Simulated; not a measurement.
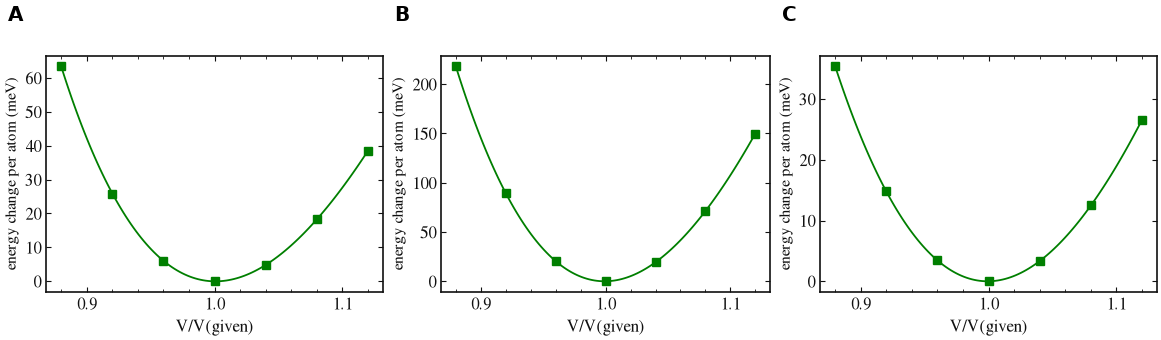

Each panel shows the energy change per atom against V/V(given) for one of these solids: Ga, Pm-3m (No. 221), 19.0 Å³/atom; Mo, P6_3/mmc (No. 194), 15.9 Å³/atom; Sr, P6_3/mmc (No. 194), 57.0 Å³/atom.

Calculation: plane-wave DFT, scalar-relativistic PAW made under PBE with cores redone for the functional, no dispersion; the given relaxed cell is scaled uniformly, energy at zero smearing counts from the unscaled cell, pressure at the given Fermi-Dirac smearing is positive in compression. Level: r2SCAN, no spin polarisation.

### Which panel belongs to which solid?

A is Ga (energy change per atom from 0.00 meV to 63.41 meV, V0 19.06 Å³/atom, B0 56.9 GPa); B is Mo (energy change per atom from 0 meV to 218 meV, V0 15.92 Å³/atom, B0 250 GPa); C is Sr (energy change per atom from 0.00 meV to 35.36 meV, V0 56.97 Å³/atom, B0 11.9 GPa).

Timing: 21 timed runs behind this (r2SCAN equation of state) took 3.5 to 37 s of wall time each (median 22 s), on one thread of Intel Xeon Platinum 8259CL (Skylake/Cascade Lake). The hosts were shared, and the program was a development build.
